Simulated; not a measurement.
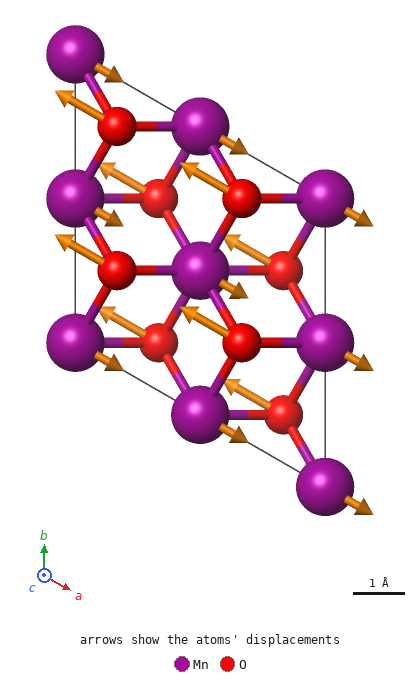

One vibrational mode of a free-standing layer of MnO₂ (a generated structure) at the zone centre. The orange arrows are the displacements of the atoms (eigenvector over the root of the mass), of arbitrary overall length and sign. Style: ball-and-stick. Shown: the 2 × 2 repeat of the cell, outlined in the plane, without the vacuum, along the c axis.

Method: DFT PBE, scalar-relativistic, plane waves, PAW. Settings: plane-wave cutoff 420 eV; k-point mesh 12 × 12 × 1; occupations gaussian; smearing width 0.02 eV; collinear spin.

Frequencies are those without the non-analytic (LO–TO) term.

Question: What mode is this, and where does it lie in the spectrum?

Answer: This is the E_u mode (doubly degenerate; one member of the set is drawn) at 404 cm⁻¹, the lowest optical level, infrared-active by symmetry. The O sublattice moves against the Mn sublattice, along a of the drawn cell; it stretches short Mn–O bonds (1.92 Å); the kinetic energy is shared as O 63 %, Mn 37 %.

Run time: the PBE phonon run behind this took 3.1 min of wall time on one thread of Arm Neoverse V1, with a peak memory of 1.1 GiB. The command was `dft run input.yaml --threads 1 --pin off --max-ram 2048MiB --backend cpu --events-out ev --progress --plain --runs-dir out`. The host was shared with other jobs. The program was a development build.
